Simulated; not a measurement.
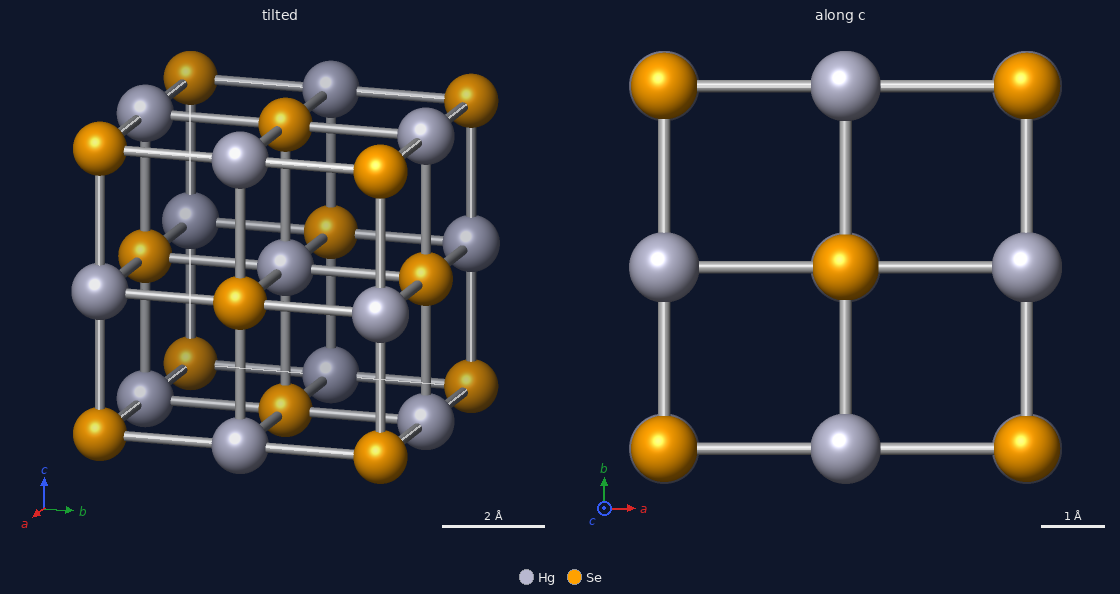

An orthographic ball-and-stick view of the structure, slightly off an axis and along the c axis. The frame is the conventional unit cell; atoms at its boundary are shown with their periodic copies.

HgSe, rock salt (NaCl type), space group Fm-3m (No. 225), a = 5.790 Å, b = 5.790 Å, c = 5.790 Å, α = 90.00°, β = 90.00°, γ = 90.00°. The model was built from a structure type filled with these elements by a generator (whether the compound takes this form wasn't checked). The cell was then strained or its atoms displaced on purpose. It was run through an electronic-structure code as a DFT input.

This one geometry was computed with an electronic-structure code (DFT, plane waves, PAW) at five levels of theory: PBE, PBE with spin-orbit coupling, PBEsol, LDA and r2SCAN.

> Which level gives the highest pressure at this volume, and what does that say about its equilibrium volume?

Highest: PBE (0.0 GPa) and PBE with spin-orbit coupling (-0.5 GPa), which points to the largest equilibrium volume. Lowest, with the smallest volume: LDA (-6.0 GPa). Levels within 0.5 GPa of each other can't be told apart.

> How does the band gap change with the level of theory?

All levels give a metal, though semilocal functionals underestimate gaps and can close a small one.

> Collect the results in a table.

| level | cutoff (eV) | k-mesh of the run's cell | gap (eV) | pressure (GPa) |
| --- | --- | --- | --- | --- |
| PBE | 420 | 10×10×10 | metal | 0.0 |
| PBE with spin-orbit coupling | 420 | 10×10×10 | metal | -0.5 |
| PBEsol | 420 | 10×10×10 | metal | -4.0 |
| LDA | 420 | 10×10×10 | metal | -6.0 |
| r2SCAN | 500 | 10×10×10 | metal | -1.6 |

Gaps are taken on the k-mesh or band path of each run.

Wall times with 2 atoms in the input: PBE single point, 1.4 s; LDA single point, 1.7 s; PBEsol single point, 1.8 s; r2SCAN single point, 5.1 s; PBE single point with spin-orbit coupling, 14 s. They ran on 2 threads of Arm Neoverse V1. Launch command: `dft run input.yaml --threads 2 --pin off --max-ram 2662MiB --backend cpu --events-out ev --progress --plain --runs-dir out`. The times give a sense of scale, and aren't a controlled comparison. The hosts were shared, so the times are rough. The program was a development build.
